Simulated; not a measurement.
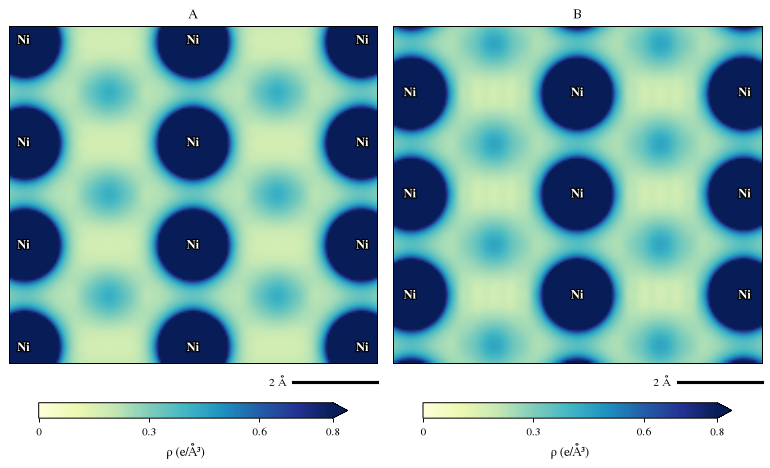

Ni. The valence charge density (pseudo) of two cells that differ in size, on the (010) plane of each (indices in the axes of the calculation cell), at one length scale and on one colour scale; one has 11.0 and the other 11.5 Å³ an atom.

These are results of DFT, LDA (PW92), plane waves (420 eV) with PAW, scalar-relativistic, not measurements.

In a PAW calculation such maps are meaningful between the atoms, not at the nuclei.

The larger cell:

```yaml
crystal:
  lattice:
    - [4.03316, 0.00000, 0.00000]
    - [-2.01658, 3.49282, 0.00000]
    - [0.00000, 0.00000, 2.43919]
  atoms:
    - { symbol: Ni, position: [0.00000, 0.00000, 0.00000] }
    - { symbol: Ni, position: [0.33333, 0.66667, 0.50000] }
    - { symbol: Ni, position: [0.66667, 0.33333, 0.50000] }
```

The smaller cell: a = 3.985 Å, b = 3.985 Å, c = 2.410 Å, α = 90.00°, β = 90.00°, γ = 120.00°.

Which panel shows the smaller cell, and what does the compression change?

Answer. Panel B is the smaller cell, by 4 % in volume. From the larger cell to the smaller, one Ni–Ni contact goes from 2.44 to 2.41 Å, and the density at its midpoint from 0.34 to 0.36 e/Å³; the pressure goes from −21 to −15 GPa.

Of two timed runs behind this (inputs of 3 atoms), the shorter took 25 s of wall time and the longer 26 s, on 2 threads (processor not recorded). The program was a development build.
